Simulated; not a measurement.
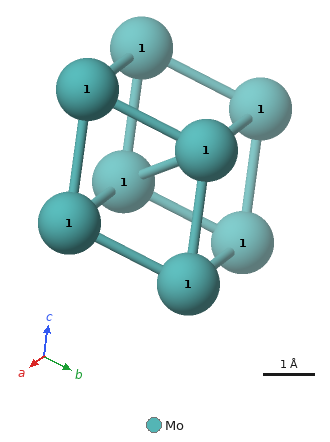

Fig. 1: The starting structure (ball-and-stick view of the cell of the calculation, seen slightly off an axis; atoms are numbered from 1 in the order of the input).

**Run report: Mo, geometry relaxation**

Mo (1 atom in the cell), computed with DFT, PBE, PAW with the program's default frozen-core files, scalar-relativistic, no spin polarisation.

The structure was built on a prototype by a generator; it need not be a known phase. Its volume is 0.91 times that of the source entry. It belongs to a series of runs on one base structure; here: bcc relaxed under pressure, PAW files. Figures and captions count atoms from 1; the log counts them from 0 in places.

## Input
```yaml
crystal:
  lattice:
    - [-1.5302490222, 1.5302490222, 1.5302490222]
    - [1.5302490222, -1.5302490222, 1.5302490222]
    - [1.5302490222, 1.5302490222, -1.5302490222]
  atoms:
    - { symbol: Mo, position: [0.0, 0.0, 0.0] }
kpoints:
  mp_grid: { grid: [18, 18, 18] }
scf:
  occupations: { method: fermi_dirac, width: 0.05 }
hamiltonian:
  xc: pbe
  pseudopotentials: { kind: paw }
output:
  forces: true
  stress: true
  eigenvalues: true
  write_density: true
  write_potential: true
  elf: true
  volumetric_format: npy
relax:
  f_tol: 0.005
  max_steps: 40
  cell: { p_target: 31.0, stress_tol: 0.03 }
```

Command:
```bash
dft run input.yaml --threads 2 --pin off --max-ram 5120MiB --backend cpu --events-out ev --progress --plain --runs-dir out
```

## Log
```
Engine: dft, aarch64-unknown-linux-gnu
Pseudopotentials: kind: paw
Pseudopotential: Mo, paw, valence charge 14, recommended cutoff 420 eV (normal), Mo.paw
Functional definition: PBE
  parameter kappa = 0.804
  parameter beta = 0.06672455060314922
  exchange = pbe_x(kappa = kappa, mu = beta*pi^2/3)
  correlation = pbe_c(beta = beta)
Crystal: 1 atoms, lattice volume = 14.333 Å³
Basis set: ecut = 420 eV, 321 PW (Γ), exchange–correlation on 36×36×36 points (8 copies of the dense FFT grid, shifted against one another)
Bands: 11, of which v1, the nominal top of the filled ones, is band 7 counted from 1 (6 counted from 0)
Symmetry: 48 space group operations
Space group: Im-3m (ITA 229), of the structure as read, at distance tolerance 2.4e-5 Å
k-points: 195 of 5832
Non-local potential: Mo, projectors of the file, l = 0: 3, l = 1: 2, l = 2: 2, l = 3: 1
PAW form: soft (Blöchl's): semilocal exchange-correlation on the pseudo side does not see the compensation charge
PAW one-centre angular grid: Mo, 590 points (default); XC on 64 Gauss nodes
Initial density: superposition of atomic densities (neutral atoms: chi_scale 0, normalization atom), corrected by the library's trained network
Initial wavefunctions: pseudopotential atomic-orbital guess
Functional: x = pbe(κ = 0.804, μ = 0.2195149727645171), c = pbe(β = 0.06672455060314922)
SCF iter   1: F=—  HF=-4955.894031 eV  |F-HF|=—  |Δ(HF+E_count)|=         —  Δρ=4.21e-3  dr2=9.35e-4  ethr=1.77e-3  ⟨swp⟩=5.0  Hψ=12649  notcnv=0
preconditioner: auto → none  [metal: Δε(μ)=0.063 eV  Ē_g=9.085 eV  σ=0.050 eV  W_gap=0.30  n_scr=0 (ndim 8)  ℏωp=24.0 eV  f_vac=0.000  D(μ)=0.42/eV (n_scr^D=0)]
SCF iter   2: F=—  HF=-4955.893931 eV  |F-HF|=—  |Δ(HF+E_count)|=   1.00e-4  Δρ=2.04e-3  dr2=1.84e-4  ethr=6.68e-6  ⟨swp⟩=1.9  Hψ=4206  notcnv=0
SCF iter   3: F=—  HF=-4955.893926 eV  |F-HF|=—  |Δ(HF+E_count)|=   4.45e-6  Δρ=3.07e-4  dr2=1.00e-5  ethr=1.31e-6  ⟨swp⟩=1.9  Hψ=3299  notcnv=0
SCF iter   4: F=—  HF=-4955.893919 eV  |F-HF|=—  |Δ(HF+E_count)|=   6.76e-6  Δρ=5.12e-5  dr2=1.23e-7  ethr=7.18e-8  ⟨swp⟩=3.0  Hψ=3467  notcnv=0
iter 5 did not close the SCF: its close was put off for the readings that it lacked (scf_convergence_deferred on its scf_iter line)
SCF iter   5: F=-4955.893919 eV  HF=-4955.893919 eV  |F-HF|=1.27e-8  |Δ(HF+E_count)|=   9.43e-9  Δρ=1.83e-5  dr2=1.81e-8  ethr=8.78e-10  ⟨swp⟩=2.0  Hψ=3504  notcnv=0
SCF iter   6: F=-4955.893919 eV  HF=-4955.893919 eV  |F-HF|=9.84e-10  |Δ(HF+E_count)|=   6.65e-9  Δρ=5.77e-6  dr2=1.54e-9  ethr=1.29e-10  ⟨swp⟩=4.5  Hψ=10779  notcnv=0
SCF 1 converged in 6 iterations: F = -4955.893919 eV  dr2 = 1.54e-9
  greatest PAW one-centre occupation: 0.998 electrons in one spin orbital (limit 2), on the Mo atom at site 0 (counted from 0), in its partial waves of l = 0
relax step   1: F+E_penalty+E_count = -4955.89391940 eV  Δ(F+E_penalty+E_count) = +0.000e0 eV  max|allowed force component| = 0.000e0 eV/Å  Δτ_max = 0.0000 Å  P = +30.864 GPa  Ω = 14.333 Å³  (6 SCF iters, dr2 threshold 1.00e-7 eV, accepted)
Crystal: 1 atoms, lattice volume = 14.318 Å³
Initial density: handed on by an earlier stage of this run
Initial wavefunctions: those handed on with the density
iter 1 solved again at ethr=2.24e-9 eV; its pass at ethr=3.10e-3 eV (dr2=3.14e-7 eV) is discarded
SCF iter   1: F=—  HF=-4955.891017 eV  |F-HF|=—  |Δ(HF+E_count)|=         —  Δρ=6.42e-5  dr2=1.86e-7  ethr=2.24e-9  ⟨swp⟩=2.0  Hψ=14931  notcnv=0
preconditioner: auto → none  [metal: Δε(μ)=0.063 eV  Ē_g=9.092 eV  σ=0.050 eV  W_gap=0.30  n_scr=0 (ndim 8)  ℏωp=24.0 eV  f_vac=0.000  D(μ)=0.42/eV (n_scr^D=0)]
SCF iter   2: F=-4955.891014 eV  HF=-4955.891014 eV  |F-HF|=3.67e-8  |Δ(HF+E_count)|=   2.91e-6  Δρ=3.07e-5  dr2=4.11e-8  ethr=3.31e-10  ⟨swp⟩=6.0  Hψ=11007  notcnv=0
SCF 2 converged in 2 iterations: F = -4955.891014 eV  dr2 = 4.11e-8
relax step   2: F+E_penalty+E_count = -4955.89101364 eV  Δ(F+E_penalty+E_count) = +2.906e-3 eV  max|allowed force component| = 0.000e0 eV/Å  Δτ_max = 0.0000 Å  P = +31.270 GPa  Ω = 14.318 Å³  energy of the carried Pulay correction = +5.635e-6 eV  (2 SCF iters, dr2 threshold 4.64e-8 eV, rejected (line search))
Crystal: 1 atoms, lattice volume = 14.328 Å³
iter 1 solved again at ethr=2.86e-10 eV; its pass at ethr=3.10e-3 eV (dr2=4.01e-8 eV) is discarded
SCF iter   1: F=—  HF=-4955.892952 eV  |F-HF|=—  |Δ(HF+E_count)|=         —  Δρ=1.17e-5  dr2=7.95e-9  ethr=2.86e-10  ⟨swp⟩=3.4  Hψ=16056  notcnv=0
preconditioner: auto → none  [metal: Δε(μ)=0.063 eV  Ē_g=9.086 eV  σ=0.050 eV  W_gap=0.30  n_scr=0 (ndim 8)  ℏωp=24.0 eV  f_vac=0.000  D(μ)=0.42/eV (n_scr^D=0)]
SCF iter   2: F=—  HF=-4955.892949 eV  |F-HF|=—  |Δ(HF+E_count)|=   3.02e-6  Δρ=4.78e-6  dr2=9.62e-10  ethr=5.68e-11  ⟨swp⟩=2.7  Hψ=3311  notcnv=0
SCF iter   3: F=—  HF=-4955.892949 eV  |F-HF|=—  |Δ(HF+E_count)|=   1.02e-9  Δρ=1.37e-6  dr2=7.91e-11  ethr=6.87e-12  ⟨swp⟩=1.1  Hψ=2247  notcnv=0
SCF iter   4: F=-4955.892949 eV  HF=-4955.892949 eV  |F-HF|=1.82e-12  |Δ(HF+E_count)|=  8.09e-11  Δρ=1.07e-7  dr2=4.02e-13  ethr=1.00e-12  ⟨swp⟩=3.3  Hψ=9001  notcnv=0
SCF 3 converged in 4 iterations: F = -4955.892949 eV  dr2 = 4.02e-13
relax step   3: F+E_penalty+E_count = -4955.89294909 eV  Δ(F+E_penalty+E_count) = +9.703e-4 eV  max|allowed force component| = 0.000e0 eV/Å  Δτ_max = 0.0000 Å  P = +31.000 GPa  Ω = 14.328 Å³  energy of the carried Pulay correction = +1.889e-6 eV  (4 SCF iters, accepted)
Initial wavefunctions: pseudopotential atomic-orbital guess (no wavefunctions were taken with the density)
iter 1 solved again at ethr=1.46e-8 eV; its pass at ethr=3.10e-3 eV (dr2=2.05e-6 eV) is discarded
SCF iter   1: F=—  HF=-4955.892948 eV  |F-HF|=—  |Δ(HF+E_count)|=         —  Δρ=1.88e-6  dr2=6.71e-11  ethr=1.46e-8  ⟨swp⟩=3.2  Hψ=19144  notcnv=0
eigensolver tolerance schedule: the retry pair's looser diagonalisation over-reported the residual by 30529.45 of it (diagonalisation noise at 0.17 of the residual, at the tolerance the schedule requests for it); recorded, not acted on — ethr = c·dr2/N_el stays at c = 1.0e-1
SCF iter   2: F=—  HF=-4955.892945 eV  |F-HF|=—  |Δ(HF+E_count)|=   2.89e-6  Δρ=1.12e-6  dr2=2.59e-11  ethr=1.00e-12  ⟨swp⟩=2.7  Hψ=3844  notcnv=0
SCF iter   3: F=—  HF=-4955.892945 eV  |F-HF|=—  |Δ(HF+E_count)|=  1.36e-11  Δρ=3.51e-7  dr2=7.58e-12  ethr=1.00e-12  ⟨swp⟩=2.0  Hψ=3213  notcnv=0
SCF iter   4: F=-4955.892945 eV  HF=-4955.892945 eV  |F-HF|=9.09e-13  |Δ(HF+E_count)|=  2.73e-12  Δρ=1.27e-7  dr2=7.52e-13  ethr=1.00e-12  ⟨swp⟩=4.6  Hψ=7303  notcnv=0
SCF 4 converged in 4 iterations: F = -4955.892945 eV  dr2 = 7.52e-13
relax step   4: F+E_penalty+E_count = -4955.89294489 eV  Δ(F+E_penalty+E_count) = +4.200e-6 eV  max|allowed force component| = 0.000e0 eV/Å  Δτ_max = 0.0000 Å  P = +31.000 GPa  Ω = 14.328 Å³  stress off target by 4.21e-5 GPa  SCF on the basis re-selected at this cell (its energy is not comparable with the rows above)  (4 SCF iters)
```

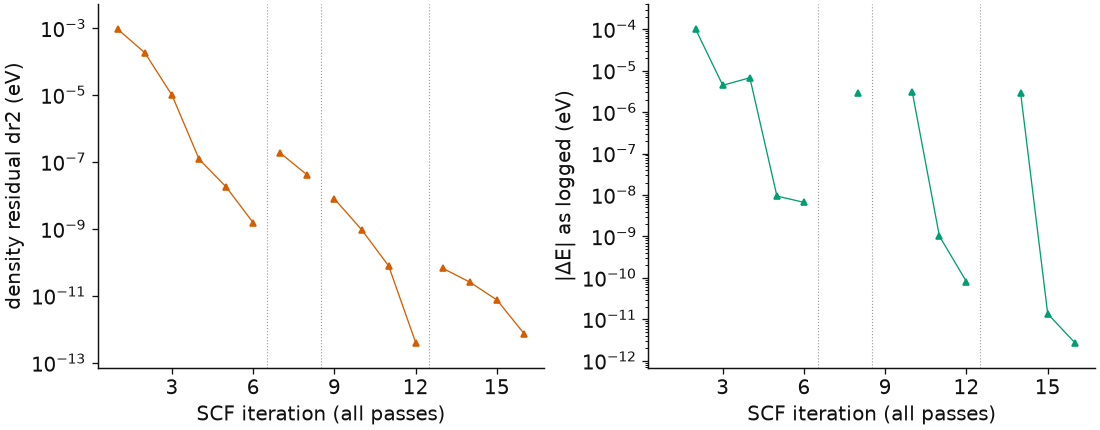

Fig. 2: Convergence of the self-consistent field: density residual dr2 and size of the energy change against the SCF iteration. The dotted lines part the SCF passes of the relaxation: geometry steps, rejected trials and re-solves on a re-selected basis. The passes take 6, 2, 4 and 4 iterations.

```
basis re-selected at this cell: Δ(F+E_penalty+E_count) = +4.200e-6 eV, ΔP = +0.000 GPa vs the last step (what re-selecting the basis moved, of the pressure what is left beyond the Pulay correction that the steps carried, after the strain that the cell walked since its last selection, with what the two solves' SCF thresholds leave and, on support functions, any second-order correction that the steps lacked; it is no measure of the basis error at this ecutwfc). This SCF's stress stands 4.21e-5 GPa from its target on what of the cell is left free (relax.cell.stress_tol is 3.00e-2 GPa) and its largest allowed force component is 0.00e0 eV/Å (relax.f_tol is 5.00e-3 eV/Å): within both
SCF converged after 4 iterations
Free energy (F): -4955.892945 eV
Harris-Foulkes:  -4955.892945 eV  (|F-HF|=9.09e-13)
Internal energy: -4955.889030 eV  (E = F + TS)
E sigma→0 (E₀):  -4955.890987 eV
Entropy (-TS):   -0.003915 eV (-3.915 meV/atom)
Fermi energy:    23.364649 eV
--- Per-component energies (eV) ---
  E_band       = -25.193648
  E_kinetic    = 445.306042
  E_local      = -720.959579  (includes V_loc(G=0)·N_el)
  E_nonlocal   = 143.278729
  E_hartree    = 241.410522
  E_xc         = -185.012911
  E_vxc        = -231.075461  (∫ρ·V_xc dr)
  E_paw        = -3201.700915  (= ΣΔE_a)
  E_vpaw       = -144.564483  (= ΣTr[D̂ρ^β])
  E_aug_tail   = 0.000045  (compensation charges beyond the density's cutoff)
  E_ewald      = -1678.210961
  E_smearing   = -0.003915  (= −TS)
  E_closure    = 0.000000  (closes the sum)
  Σ components = -4955.892945   (vs F -4955.892945, Δ=0.00e0)
--- Forces (eV/Å), atoms counted from 1 ---
  atom   1  Mo    -0.00000000    -0.00000000    -0.00000000
  max |Σ_I F_I| component: 1.64e-32 eV/Å
--- Stress (GPa, compression-positive) ---
       31.000042       0.000000       0.000000
       -0.000000      31.000042      -0.000000
        0.000000       0.000000      31.000042
  P = ⅓ Tr σ = 31.0000 GPa (310.000 kbar)
--- Band table (eV; the first three rows and the last of 195) ---
  k-point 0: bands = ["-37.9919", "-11.0199", "-11.0199", "-11.0199", "15.8388", "21.7804", "21.7804", "21.7804", "25.1395", "25.1395", "38.1171"]
  k-point 1: bands = ["-37.9810", "-11.0799", "-11.0380", "-11.0204", "15.9903", "21.6915", "21.7662", "21.9249", "25.0016", "25.1406", "38.2382"]
  k-point 2: bands = ["-37.9493", "-11.2510", "-11.0900", "-11.0221", "16.4190", "21.4455", "21.7046", "22.3523", "24.7033", "25.1507", "38.5383"]
  k-point 194: bands = ["-37.3596", "-12.2671", "-12.2671", "-12.2671", "17.1824", "17.1824", "27.8194", "27.8194", "27.8194", "33.0896", "33.0896"]
--- Relaxed structure (3 steps of the walk, 2 accepted, 1 SCFs on fresh bases) ---
  F+E_penalty+E_count = -4955.89294489 eV   max|allowed force component| = 0.000e0 eV/Å   (the final SCF, on the basis selected at the relaxed cell)
  cell:  # Å, volume = 14.3283 Å³
    - [-1.5300697958785066, 1.5300697958785066, 1.5300697958785066]
    - [1.5300697958785066, -1.5300697958785066, 1.5300697958785066]
    - [1.5300697958785066, 1.5300697958785066, -1.5300697958785066]
  atoms:
    - { symbol: Mo, position: [0.0, 0.0, 0.0] }
```

## File rho_z.tsv
```
# z_ang	rho[e/angstrom^3]
# format = dft-planar-average/11
# lattice	-1.530069796	1.530069796	1.530069796
# lattice	1.530069796	-1.530069796	1.530069796
# lattice	1.530069796	1.530069796	-1.530069796
# sites	1
# site	42	0.000000000	0.000000000	0.000000000
0.000000	1.707969e0
0.147231	1.663996e0
0.294462	1.530451e0
0.441693	1.314264e0
0.588924	1.048663e0
0.736155	7.879861e-1
0.883386	5.807798e-1
1.030617	4.482697e-1
1.177848	3.830242e-1
1.325079	3.647754e-1
1.472310	3.830242e-1
1.619541	4.482697e-1
1.766772	5.807798e-1
1.914003	7.879861e-1
2.061234	1.048663e0
2.208466	1.314264e0
2.355697	1.530451e0
2.502928	1.663996e0
```

## File v_z.tsv
```
# z_ang	v_es[eV]	v_tot[eV]
# format = dft-planar-average/11
# xc	pbe
# density_cutoff_ev	1680
# datasets	Mo=:simpson_from_first_knot:soft
# lattice	-1.530069796	1.530069796	1.530069796
# lattice	1.530069796	-1.530069796	1.530069796
# lattice	1.530069796	1.530069796	-1.530069796
# sites	1
# site	42	0.000000000	0.000000000	0.000000000
0.000000	-1.902899e0	-1.793052e1
0.147231	-1.259735e0	-1.717096e1
0.294462	6.006433e-1	-1.495605e1
0.441693	3.479832e0	-1.149047e1
0.588924	7.065400e0	-7.133732e0
0.736155	1.093760e1	-2.401491e0
0.883386	1.459058e1	2.067243e0
1.030617	1.751425e1	5.633174e0
1.177848	1.934428e1	7.855174e0
1.325079	1.995577e1	8.594997e0
1.472310	1.934428e1	7.855174e0
1.619541	1.751425e1	5.633174e0
1.766772	1.459058e1	2.067243e0
1.914003	1.093760e1	-2.401491e0
2.061234	7.065400e0	-7.133732e0
2.208466	3.479832e0	-1.149047e1
2.355697	6.006433e-1	-1.495605e1
2.502928	-1.259735e0	-1.717096e1
```

## Trajectory as extended XYZ (Å, eV, eV/Å), 4 frames, from step=1 to step=4
```
1
Lattice="-1.5302 1.5302 1.5302 1.5302 -1.5302 1.5302 1.5302 1.5302 -1.5302" Properties=species:S:1:pos:R:3:forces:R:3 step=1 energy=-4955.89392 pressure_GPa=30.86
Mo    0.0000    0.0000    0.0000    0.0000   0.0000   0.0000
1
Lattice="-1.5297 1.5297 1.5297 1.5297 -1.5297 1.5297 1.5297 1.5297 -1.5297" Properties=species:S:1:pos:R:3:forces:R:3 step=2 energy=-4955.89101 pressure_GPa=31.27 accepted=F
Mo    0.0000    0.0000    0.0000    0.0000   0.0000   0.0000
1
Lattice="-1.5301 1.5301 1.5301 1.5301 -1.5301 1.5301 1.5301 1.5301 -1.5301" Properties=species:S:1:pos:R:3:forces:R:3 step=3 energy=-4955.89295 pressure_GPa=31.00
Mo    0.0000    0.0000    0.0000    0.0000   0.0000   0.0000
1
Lattice="-1.5301 1.5301 1.5301 1.5301 -1.5301 1.5301 1.5301 1.5301 -1.5301" Properties=species:S:1:pos:R:3:forces:R:3 step=4 energy=-4955.89294 pressure_GPa=31.00
Mo    0.0000    0.0000    0.0000    0.0000   0.0000   0.0000
```

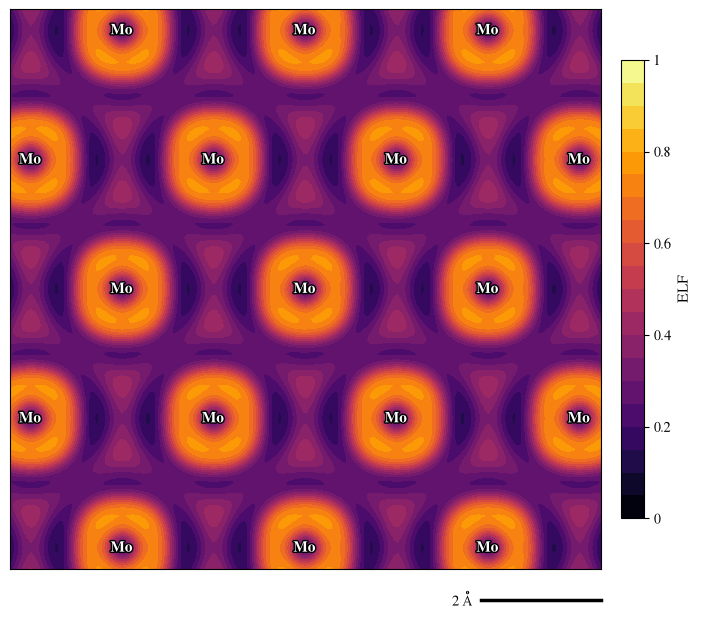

Fig. 3: Electron localisation function on the (101) plane of the conventional cell. Atoms in the plane: Mo. Mo–Mo (2.65 Å): the ELF is about 0.30 at the midpoint (no localised pair between them). The strong features right at Mo lie inside the PAW spheres (semicore, d or f shells) and say nothing about bonding. The fields are those of the smooth PAW valence density.

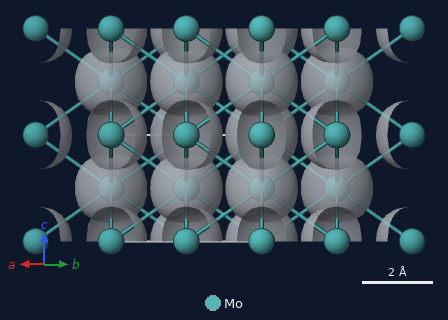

Fig. 4: Isosurface of the valence charge density (pseudo) at 0.6 e/Å³ (grey), seen along [110]. Sticks mark near contacts. The outline is the cell set on symmetry axes. At this value the density breaks into separate islands; it holds about 75 % of the electrons treated as valence (semicore included). It is pinched off along the Mo–Mo (2.65 Å) contacts. On the grid the lowest density along these lines, outside the cores, is 0.42 e/Å³ (Mo–Mo, 2.65 Å).

## Key numbers

```json
{"quantity": "outcome", "value": "converged"}
{"quantity": "space group (tolerance 0.01 Å)", "value": "Im-3m (229)"}
{"quantity": "electrons treated", "value": "14"}
{"quantity": "free energy", "value": "−4955.8929 eV"}
{"quantity": "Fermi energy", "value": "23.365 eV"}
{"quantity": "pressure", "value": "31.00 GPa"}
{"quantity": "final volume", "value": "14.33 Å³"}
{"quantity": "largest force (length of the vector) at the end", "value": "under 0.001 eV/Å"}
{"quantity": "final cell", "value": "a = 2.650 Å, b = 2.650 Å, c = 2.650 Å, α = 109.47°, β = 109.47°, γ = 109.47°"}
{"quantity": "hardware", "value": "2 threads of Arm Neoverse V2, 24 GiB of memory available, shared host"}
{"quantity": "wall time", "value": "3.6 s (CPU time 6.9 s)"}
{"quantity": "peak memory", "value": "0.31 GiB"}
```

## Notes

The cell was relaxed to the target pressure of the input; what is minimised is then the enthalpy E + pV.
